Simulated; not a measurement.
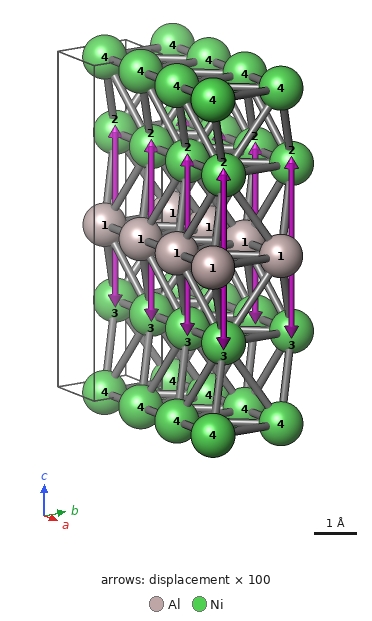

This is a relaxation of solid AlNi$_{3}$ (a generated structure, set up in P-6m2) (coarse preliminary run). The starting structure is drawn; purple arrows show the displacements (the part carried along by the change of the cell is left out), 100 times their true length.

The picture is a ball-and-stick view of the cell of the calculation, repeated 4 × 2 × 1 with one cell outlined, seen slightly off an axis.

All numbers below come from DFT PBE, scalar-relativistic, plane waves, PAW. (plane-wave cutoff 420 eV; k-point mesh 6 × 6 × 2; occupations gaussian; smearing width 0.1 eV; collinear spin; cell and atoms relaxed; force threshold 0.04 eV/Å; at most 70 steps)

Atoms of which element are displaced furthest, and by how much?

Answer. Nickel: up to 0.043 Å, against 0.000 Å for aluminium.

Describe the change and its energy.

Answer. The largest moves relative to the cell, 0.043 Å, are those of Ni2 and Ni3. Ni2 goes along −c. Al stays in place. The drawn cell changes as follows: a = b 2.544 → 2.615 Å (+2.8 %), c 8.166 → 7.867 Å (−3.7 %); the volume changes by +1.8 %. Among the contacts that change: Ni2–Ni2 2.544 → 2.615 Å, Al1–Al1 2.544 → 2.615 Å, Al1–Ni2 2.515 → 2.445 Å. The space group stays P-6m2 (No. 187). After 3 accepted moves (4 points after the start) the energy has fallen by 0.123 eV per cell of the calculation. The largest force component goes from 0.41 to 0.0065 eV/Å. The pressure goes from 2.92 to −0.12 GPa. The SCF was repeated once at an unchanged geometry on a basis and grid sized afresh for the cell, which shifted the energy by 0.3 meV per cell of the calculation at most. The program noted that the starting moments weren't kept.

Limits of the set-up: the k-point mesh may be coarse for a cell with partly filled bands.

Timing: the PBE cell relaxation behind this (4 atoms in its input) took 28 s of wall time on one thread of Intel Xeon 6975P-C (Granite Rapids), with a peak memory of 0.39 GiB. The command was `dft run input.yaml --threads 1 --pin off --max-ram 2560MiB --backend cpu --events-out ev --progress --plain --runs-dir out`. The host was shared with other jobs. The program was a development build.
